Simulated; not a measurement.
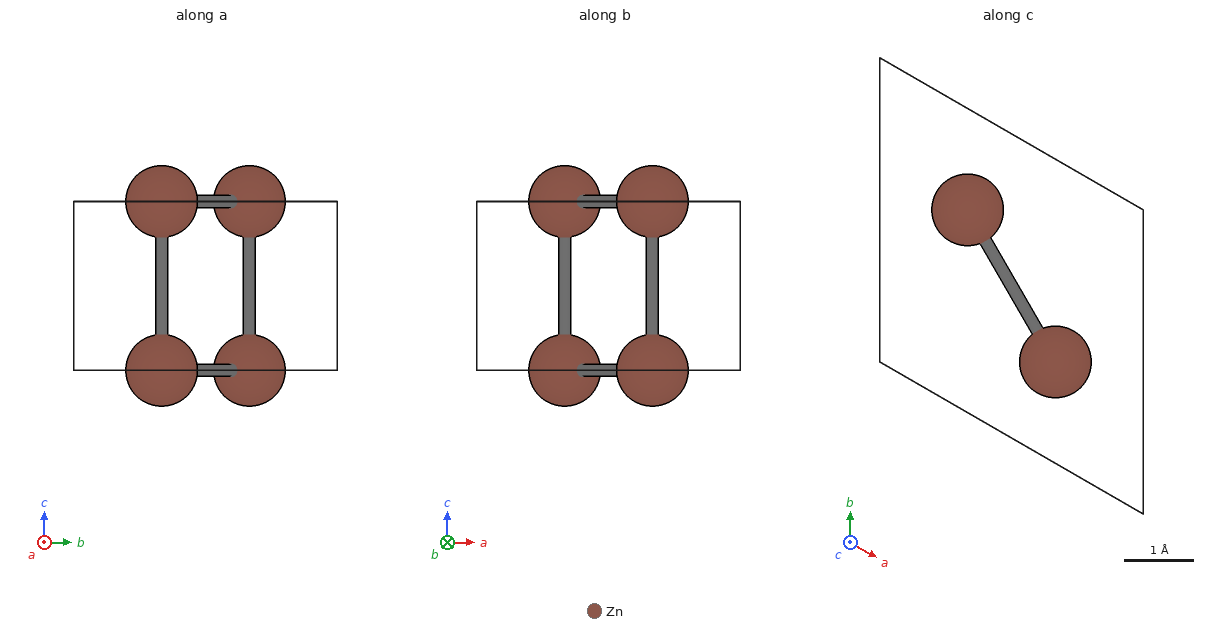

The image is a ball-and-stick drawing of a crystal, viewed along the a axis, along the b axis and along the c axis. Atoms at the boundary of the conventional unit cell (the box) are drawn once for each face, edge or corner they touch.

Cell parameters: a = 4.472 Å, b = 4.472 Å, c = 2.483 Å, α = 90.00°, β = 90.00°, γ = 120.00°.

Connected in the drawing: Zn–Zn up to 2.78 Å (cut-off distances).

How many atoms does the cell contain?

2 (zinc), counting shared atoms by their share.

What space-group symmetry does the structure have?

P6/mmm (No. 191), with Zn on 2c.

What is the dimensionality of the bonded network?

The bonds build a three-dimensional framework.

The initial geometry was a textbook structure type filled with this element (whether it is the usual form wasn't checked). Relaxation method: DFT PBE, scalar-relativistic, plane waves, PAW.

The PBE cell relaxation behind this (2 atoms in its input) took 87 s of wall time on one thread (processor not recorded). The program was a development build.
